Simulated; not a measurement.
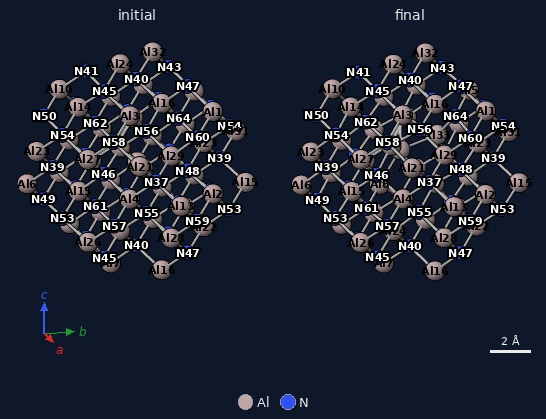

The structure of a defect cell of composition Al$_{33}$N$_{31}$ before (left) and after (right) a relaxation, at one scale.

The picture is a ball-and-stick view of the atoms within 5.8 Å of the atom that moves most (axes of the cell of the calculation (origin shifted)), seen slightly off an axis.

Computed with an electronic-structure code, DFT, PBEsol, PAW, plane waves. (plane-wave cutoff 420 eV; k-point mesh 1 × 1 × 1; mesh shifted by (0.25, 0.25, 0.25); no spin polarisation; atoms relaxed in a fixed cell; force threshold 0.03 eV/Å; at most 80 steps)

Q: What changed between the two?

A: After 14 geometry steps the energy has fallen by 8.936 eV per cell of the calculation. The largest force component goes from 7.6 to 0.021 eV/Å. The largest move is that of an Al atom, 0.89 Å along [−3 −2 3]. By element the largest moves are Al 0.89 Å, N 0.26 Å. The cell stays as it was. Some distances before and after: Al–N 3.073 → 2.108 Å, Al–Al 1.882 → 2.591 Å, Al–Al 1.865 → 2.266 Å, Al–Al 1.867 → 2.216 Å. Among the angles between lasting bonds that change: Al–Al–N 110.3° → 57.9°, Al–Al–N 112.2° → 77.7°, Al–Al–N 108.1° → 77.0°.

The PBEsol relaxation behind this (64 atoms in its input) took 71 s of wall time on 7 threads of Arm Neoverse V2. The command was `dft run in.yaml --threads 7 --pin off --max-ram 13300MiB --runs-dir r --events-out ev --progress --plain`. The host was shared, so the time is rough. The program was a development build.
